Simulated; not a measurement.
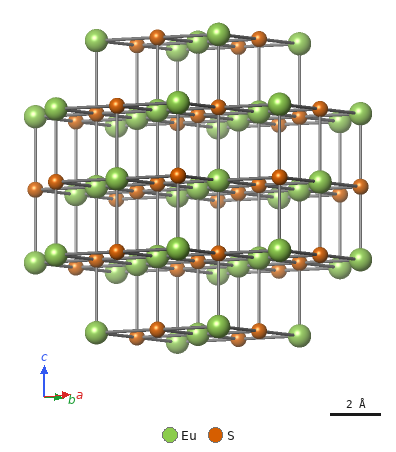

Starting structure of a crystal of EuS (a generated structure, set up in Fm-3m). Style: ball-and-stick. Shown: the conventional cell (4 times the calculation's cell), from a free direction. Lengths and directions refer to the drawn axes.

Level of theory: DFT PBEsol+U, scalar-relativistic, plane waves, PAW.

Input
```yaml
crystal:
  lattice:
    - [0.0, 2.98839729, 2.98839729]
    - [2.98839729, 0.0, 2.98839729]
    - [2.98839729, 2.98839729, 0.0]
  atoms:
    - { symbol: Eu, position: [0.5, 0.5, 0.5], spin: 7.55 }
    - { symbol: S, position: [0.0, 0.0, 0.0] }
basis:
  ecutwfc: 420
kpoints:
  mp_grid: { grid: [8, 8, 8] }
hamiltonian:
  xc: pbesol
  hubbard: { sites: [{ species: Eu, l: f, u_eff: 6.0 }] }
scf:
  occupations: { method: gaussian, width: 0.02 }
  lower_state_search: "off"
output:
  forces: true
  stress: true
  eigenvalues: true
  populations: true
  hubbard: { sites: [{ species: Eu, l: f }] }
  write_density: true
  write_potential: true
  elf: true
  volumetric_format: npy
magnetization:
  spin_polarized: true
relax:
  adjacent_minimum: "off"
  f_tol: 0.005
  max_steps: 80
  cell: { stress_tol: 0.05 }
```

Command:
```bash
dft run input.yaml --threads 8 --pin off --max-ram 14336MiB --backend cpu --events-out ev --progress --plain --runs-dir out
```

> Predict the outcome.

Over 3 accepted moves (4 points after the start) the energy falls by 11.3 meV per atom. All forces vanish by symmetry, so only the cell relaxes. Pressure: −2.56 GPa at the start and −0.01 GPa at the end. The SCF was repeated once at an unchanged geometry on a basis and grid sized afresh for the cell, which shifted the energy by 0.6 meV per atom at most. No atom moves by more than 0.005 Å relative to the cell. Cell: a = b = c 5.977 → 5.875 Å (−1.7 %). Volume −5.0 %. Near-neighbour distances that change, for instance: Eu1–S2 2.988 → 2.937 Å. The space group stays Fm-3m (No. 225). The run took 4.2 s on 8 threads of Arm Neoverse V2, with other jobs on the host, peak memory 0.44 GiB.

The structure at the end:

```xyz
2
Lattice="0.0000 2.9374 2.9374 2.9374 0.0000 2.9374 2.9374 2.9374 0.0000" Properties=species:S:1:pos:R:3 pbc="T T T"
Eu    2.9374    2.9374    2.9374
S     0.0000    0.0000    0.0000
```

After the run, drawn alike:

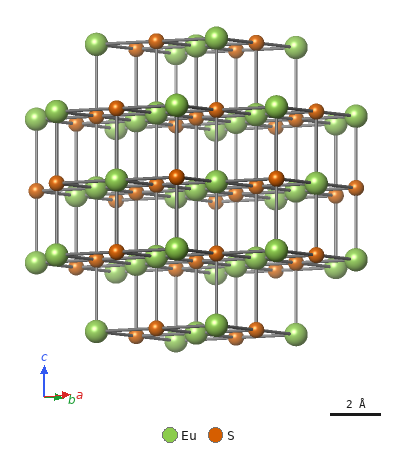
